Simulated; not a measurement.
System: AlGaP$_{2}$ (ordered alloy on zincblende lattice), space group R3m, 4 atoms in the primitive cell, relaxed with r2SCAN; a = 3.865 Å, c = 18.934 Å (hexagonal axes). Starting point: PBE, built-in PAW set, no spin polarisation, no spin-orbit coupling, 4×4×4 k mesh, 420 eV cutoff, fixed occupations. Many-body step: G0W0 with empty bands 132, screening cutoff 80 eV and frequency treatment contour deformation.

In PBE the smallest gap over these k points is 1.58 eV, with direct gaps of 1.85 eV at Γ, 2.52 eV at F and 2.76 eV at Z.

Q: What does G0W0 give?

A: Over the k points that were corrected, the smallest gap goes from 1.58 eV in PBE (Γ to F) to 2.08 eV in G0W0 (Γ to F), a change of +0.50 eV (+32 %). Counted from the valence top, the lowest empty level moves by +0.87 eV at Γ, +0.50 eV at F and +0.86 eV at Z; over the 8 points that were corrected the shifts run from +0.50 to +0.87 eV: a spread of 0.37 eV on a mean of 0.70 eV, so one scissor shift doesn't describe this level. Only two empty levels a point were corrected, so a higher one could drop under them. The top filled level also moves against the valence top, by −0.12 eV at L. Down to 1.9 eV under the top, the filled levels drop by about 0.05 eV more for each eV of depth, so the valence band is stretched by about 5 %.

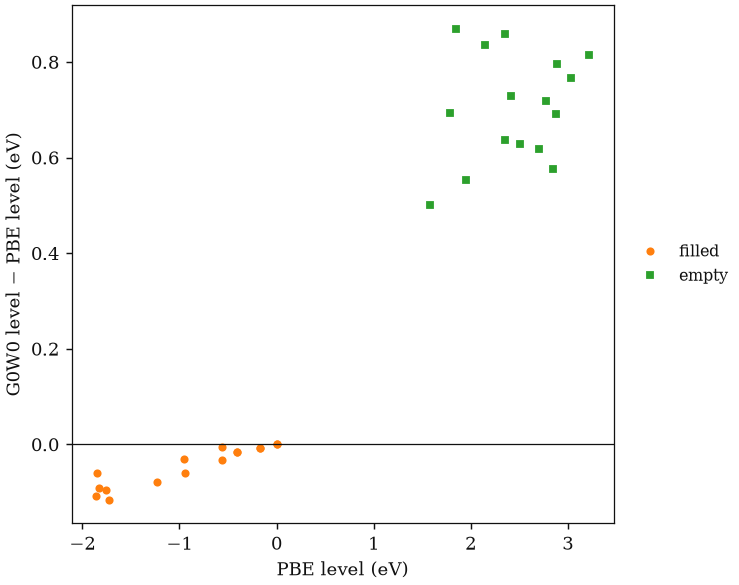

Change of each level from PBE to G0W0 against its PBE energy, both sets counted from their own valence top.

```csv
k point,PBE direct gap (eV),G0W0 direct gap (eV)
Γ,1.85,2.72
F,2.52,3.06
Z,2.76,3.63
```

The k mesh is coarse (spacing up to 0.48 Å⁻¹), so the values aren't converged. The filled d shell of Ga makes such GW gaps lie low. The cell was built by a generator and needn't be a form met in nature. Bands, cutoffs and mesh are finite, so these values aren't at the basis limit.

The run behind this (4 atoms in its input) needed 60 s (wall time) on 2 threads of Arm Neoverse V1, with a peak memory of 0.47 GiB. Command: `dft run input.yaml --threads 2 --pin off --max-ram 3686MiB --backend cpu --events-out ev --progress --plain --runs-dir out`. The host was shared, so the time is rough. The program was a development build.
